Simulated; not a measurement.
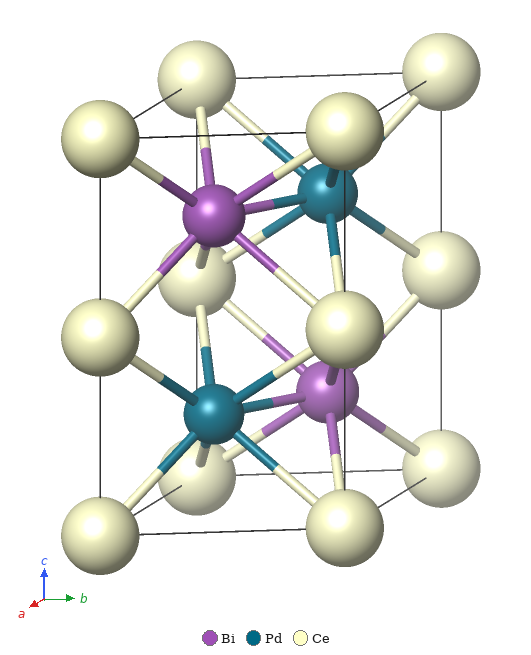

Drawn in the ball-and-stick manner and seen slightly off an axis. Thin lines show the simulation cell, with boundary atoms drawn in all their periodic places.

```xyz
6
Lattice="4.7214 0.0000 0.0000 -2.3607 4.0888 0.0000 0.0000 0.0000 7.8793" Properties=species:S:1:pos:R:3 pbc="T T T"
Bi   -0.0002    2.7260    1.9698
Bi    2.3605    1.3628    5.9095
Pd   -0.0002    2.7260    5.9095
Pd    2.3605    1.3628    1.9698
Ce    0.0000    0.0000    0.0000
Ce    0.0000    0.0000    3.9397
```

The numbers come from DFT, PAW plane waves, r2SCAN, using a 500 eV plane-wave basis, a 6×6×3 k-point grid, Fermi-Dirac smearing of 0.1 eV, no spin polarisation (a spin-restricted run, not always the ground state).

> What net charge does each kind of atom have (Bader)?

Ce +1.52 e; Bi -0.70 e; Pd -0.82 e.

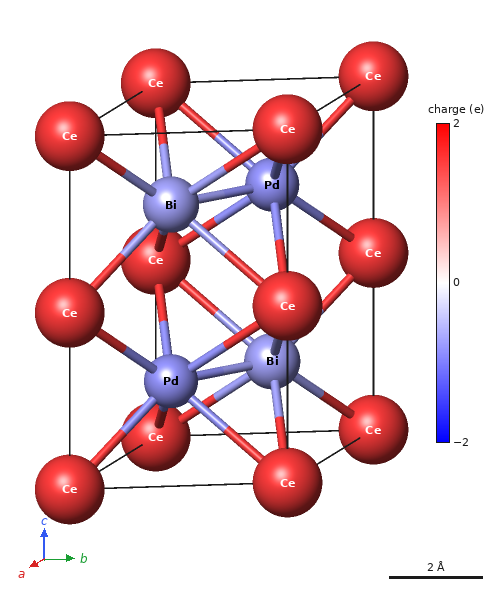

The atoms coloured by those charges.

The model is a generated cell, made by putting these elements into a known structure type (the compound may or may not exist in this form); its atoms and cell weren't optimised. It was run through an electronic-structure code as a DFT input.

Cost: the run behind this (6 atoms in its input) needed 3.4 min of wall time on one thread (processor not recorded). The program was a development build.
